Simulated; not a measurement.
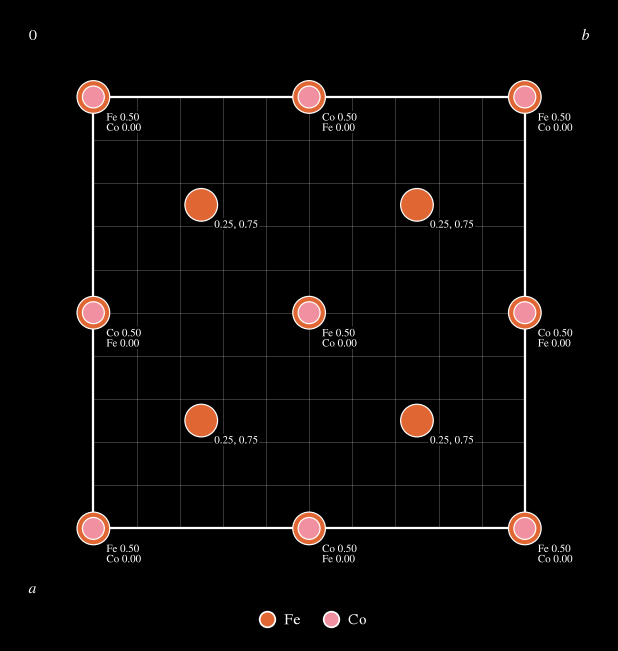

Plan of a unit cell projected along c (a down the page, b across); the numbers are heights as fractions of c, and atoms on the cell's edges are repeated. The grid marks tenths of a and b. Source: the end point of a relaxation with DFT PBE, scalar-relativistic, plane waves, PAW; the starting structure was generated, so it need not be a known form of this composition. All values are computed from the atomic coordinates in the standard setting (tolerance 0.002 Å).

a = 5.695 Å, b = 5.695 Å, c = 5.695 Å, α = 90.00°, β = 90.00°, γ = 90.00°.

> What does the cell contain?

12 Fe, 4 Co: Fe3Co, Z = 4.

> Which space group?

Fm-3m (No. 225), face-centred cubic.

> Give the independent sites, coordinates to two places.

| atom | site | symmetry | x | y | z |
| --- | --- | --- | --- | --- | --- |
| Fe | 8c | -43m | 0.25 | 0.75 | 0.75 |
| Fe | 4b | m-3m | 0.50 | 0.00 | 0.00 |
| Co | 4a | m-3m | 0.00 | 0.00 | 0.00 |

Run time: the PBE cell relaxation behind this (4 atoms in its input) took 78 s on one thread of Arm Neoverse V2, with a peak memory of 0.54 GiB. The host was shared with other jobs. The program was a development build.
